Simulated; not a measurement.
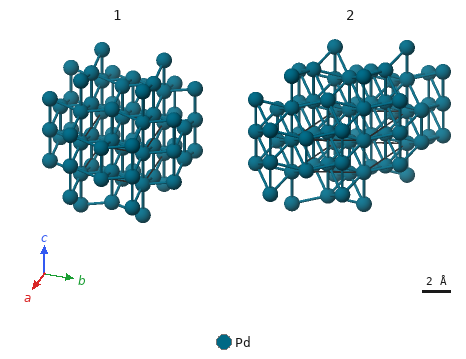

Two geometries of crystalline Pd (a generated structure, set up in I4_1/amd), drawn at one scale. One is the start of a relaxation, the other its converged end. The picture is a ball-and-stick view of the conventional cell (2 times the calculation's cell), repeated 1 × 1 × 2 with one cell outlined, seen from a free direction. Lengths and directions refer to the drawn axes.

These are results of DFT, PBE, plane waves (420 eV) with PAW, scalar-relativistic, not measurements. Set-up: plane-wave cutoff 420 eV; k-point mesh 13 × 13 × 9; occupations fermi dirac; smearing width 0.05 eV; collinear spin; cell and atoms relaxed; force threshold 0.01 eV/Å; at most 60 steps.

> Which one is relaxed?

Structure 2 is the relaxed one. Phase: beta-Sn type. No atom moves by more than 0.005 Å relative to the cell. The volume changes by +0.7 %, with a = b 4.837 → 5.319 Å (+10.0 %), c 2.641 → 2.716 Å (+2.8 %), α 90.0° → 90.1°, β 90.0° → 90.1°, γ 90.0° → 125.9°. Among the contacts that change: Pd–Pd 3.666 → 2.768 Å, Pd–Pd 2.507 → 2.745 Å, Pd–Pd 2.641 → 2.716 Å. New near contacts form: Pd–Pd (3.67 → 2.77 Å), Pd–Pd (3.67 → 2.78 Å). Bond angles that change, for instance: Pd–Pd–Pd 94.0° → 127.7°, Pd–Pd–Pd 94.0° → 60.8°. The space group (tolerance 0.01 Å) goes from I4_1/amd (No. 141) to C2/c (No. 15). Over 20 accepted moves (24 points after the start) the energy falls by 348 meV per atom. The largest force component goes from 0.00031 to under 0.0001 eV/Å. Pressure: 15.67 GPa at the start and 0.01 GPa at the end. The line search rejected the trial step at point 12 of the run, counted from 0. The SCF was repeated 3 times at an unchanged geometry on a basis and grid sized afresh for the cell, which shifted the energy by 67.2 meV per atom at most. The program noted that the starting moments weren't kept.

Run time: a run of the PBE relaxation behind this (2 atoms in its input) took 28 min (wall time) on one thread of Intel Xeon Platinum 8259CL (Skylake/Cascade Lake). Launch command: `dft run input.yaml --threads 1 --pin off --max-ram 3584MiB --backend cpu --events-out ev --progress --plain --runs-dir out`. The host was shared, so the time is rough. The program was a development build.
